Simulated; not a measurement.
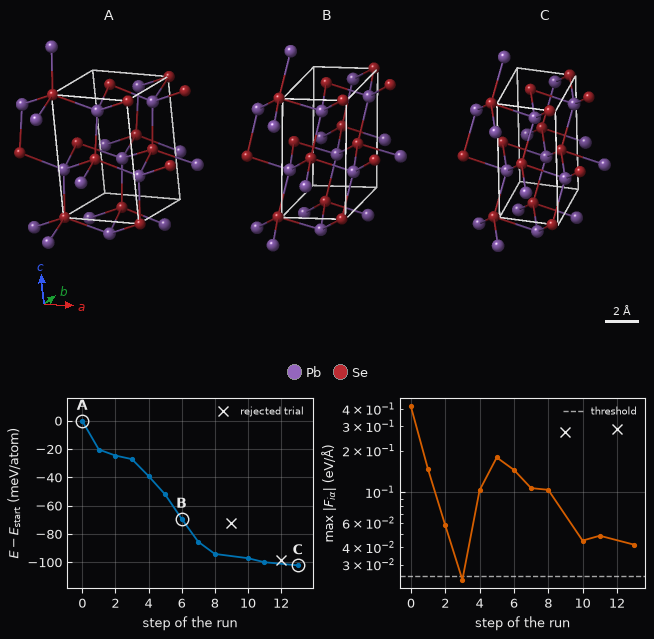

Frames of a relaxation of solid PbSe (a generated structure, set up in P1) (coarse preliminary run), marked on the history of the run. Style: ball-and-stick. Shown: the cell of the calculation, slightly off an axis.

Theory: DFT PBE, scalar-relativistic, plane waves, PAW. Set-up: plane-wave cutoff 420 eV; k-point mesh 4 × 2 × 2; occupations gaussian; smearing width 0.1 eV; no spin polarisation; cell and atoms relaxed; force threshold 0.025 eV/Å; at most 60 steps.

Describe the path.

Answer. The run was cut off at its time limit before the relaxation converged, so the last structure is only a point on the way. The energy falls by 102 meV per atom in 11 accepted moves (13 points after the start). The largest force component goes from 0.42 to 0.042 eV/Å. The pressure goes from −1.07 to −0.09 GPa. The line search rejected the trial steps at points 9, 12 of the run, counted from 0. The largest moves relative to the cell, 0.43 Å, are those of Pb and Se atoms. By element the largest moves are Pb 0.43 Å, Se 0.43 Å. Cell: a 4.904 → 4.214 Å (−14.1 %), b 8.631 → 9.132 Å (+5.8 %), c 8.497 → 7.788 Å (−8.3 %), α 107.3° → 102.4°, β 90.3° → 83.7°, γ 92.7° → 114.0°. Volume −22.0 %. Some distances before and after: Pb–Se 3.126 → 2.998 Å, Pb–Se 3.052 → 2.938 Å, Pb–Se 3.091 → 3.190 Å, Pb–Se 2.987 → 2.898 Å. Among the angles between lasting bonds that change: Se–Pb–Se 106.5° → 136.3°, Pb–Se–Pb 108.5° → 136.4°, Pb–Se–Pb 110.0° → 137.3°. The space group stays P1 (No. 1). The run took 5.4 min on 1 thread of Arm Neoverse V2, on a shared host, peak memory 0.59 GiB. From step 0 to 6: a Se atom moves most (0.31 Å), volume −12.0 %, energy −69.2 meV per atom. From step 6 to 13: a Se atom moves most (0.20 Å), volume −11.4 %, energy −32.9 meV per atom.

| step | E − E(0), meV/atom | largest force component, eV/Å | pressure, GPa | volume, Å³/atom | note |
| --- | --- | --- | --- | --- | --- |
| 0 | 0.00 | 0.4183 | -1.07 | 42.857 |  |
| 1 | -20.25 | 0.1466 | 0.24 | 40.621 |  |
| 2 | -24.51 | 0.0578 | 0.16 | 40.520 |  |
| 3 | -27.05 | 0.0233 | -0.03 | 40.583 |  |
| 4 | -38.96 | 0.1034 | -0.52 | 40.253 |  |
| 5 | -51.95 | 0.1787 | -0.85 | 39.400 |  |
| 6 | -69.21 | 0.1453 | -0.47 | 37.715 |  |
| 7 | -85.41 | 0.1073 | -0.08 | 35.565 |  |
| 8 | -94.01 | 0.1042 | 0.33 | 33.578 |  |
| 9 | -72.01 | 0.2726 | -0.63 | 32.916 | rejected |
| 10 | -97.03 | 0.0447 | 0.36 | 33.276 |  |
| 11 | -99.87 | 0.0485 | -0.16 | 33.495 |  |
| 12 | -98.51 | 0.2872 | 0.82 | 32.814 | rejected |
| 13 | -102.09 | 0.0418 | -0.09 | 33.419 |  |
